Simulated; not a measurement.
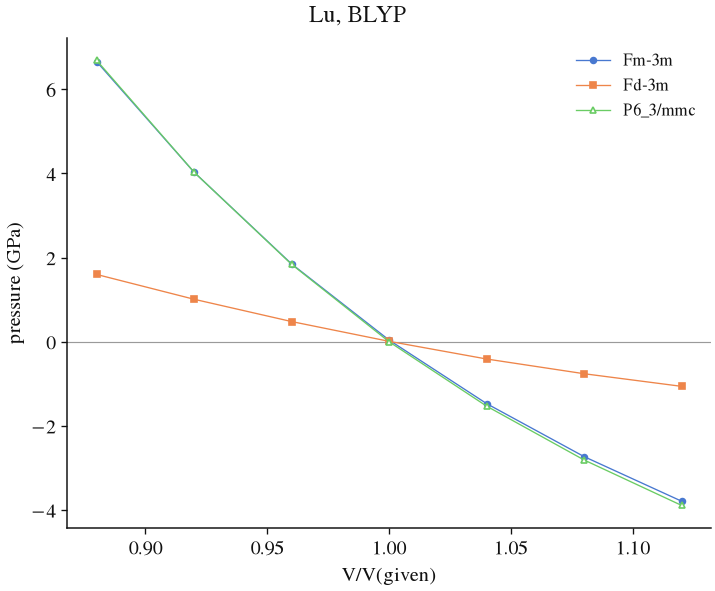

**Figure.** Pressure against V/V(given), with one curve for each structure, for Lu.

Settings that differ: Fm-3m: k mesh 12×12×12; Fd-3m: k mesh 8×8×8; P6_3/mmc: k mesh 12×12×4; V(given) differs: Fm-3m 29.69 Å³/atom, Fd-3m 55.22 Å³/atom, P6_3/mmc 29.72 Å³/atom.

The fitted equilibrium volumes, smallest first, are Fm-3m 29.56, P6_3/mmc 29.57, Fd-3m 54.56 Å³/atom. The fitted bulk moduli, smallest first, are Fd-3m 11.5, Fm-3m 41.7, P6_3/mmc 42.4 GPa. For Fm-3m, the pressure falls from 6.66 GPa at V/V(given) 0.88 to −3.79 GPa at 1.12, and changes sign near 1.00. For Fd-3m, the pressure falls from 1.60 GPa at V/V(given) 0.88 to −1.06 GPa at 1.12, and changes sign near 1.00. For P6_3/mmc, the pressure falls from 6.69 GPa at V/V(given) 0.88 to −3.89 GPa at 1.12, and changes sign near 1.00.

Calculation: plane-wave DFT, scalar-relativistic PAW made under PBE with cores redone for the functional, no dispersion; the given relaxed cell is scaled uniformly, energy at zero smearing counts from the unscaled cell, pressure at the given Fermi-Dirac smearing is positive in compression. Level: BLYP, no spin polarisation.

- wave cutoff: 420 eV
- smearing width: 0.1 eV

One of the inputs:
```
crystal:
  lattice:
    - [0.0, 3.7566633229, 3.7566633229]
    - [3.7566633229, 0.0, 3.7566633229]
    - [3.7566633229, 3.7566633229, 0.0]
  atoms:
    - { symbol: Lu, position: [0.125, 0.125, 0.125] }
    - { symbol: Lu, position: [0.875, 0.875, 0.875] }
hamiltonian:
  xc: blyp
  pseudopotentials:
    kind: paw
    paw:
      Lu: "pseudopotentials/Lu.paw"
basis:
  ecutwfc: 420
  fft_grid_basis: typed
kpoints:
  mp_grid: { grid: [8, 8, 8], shift: [0, 0, 0] }
magnetization:
  spin_polarized: false
scf:
  occupations: { method: fermi_dirac, width: 0.1 }
  lower_state_search: "off"
output:
  stress: true
```

Time and hardware: 21 timed runs behind this (BLYP equation of state) needed 0.7 to 38 s of wall time each (median 2.3 s), on 2 threads of Intel Xeon 6975P-C (Granite Rapids), where recorded. Some hosts were shared, and the program was a development build.
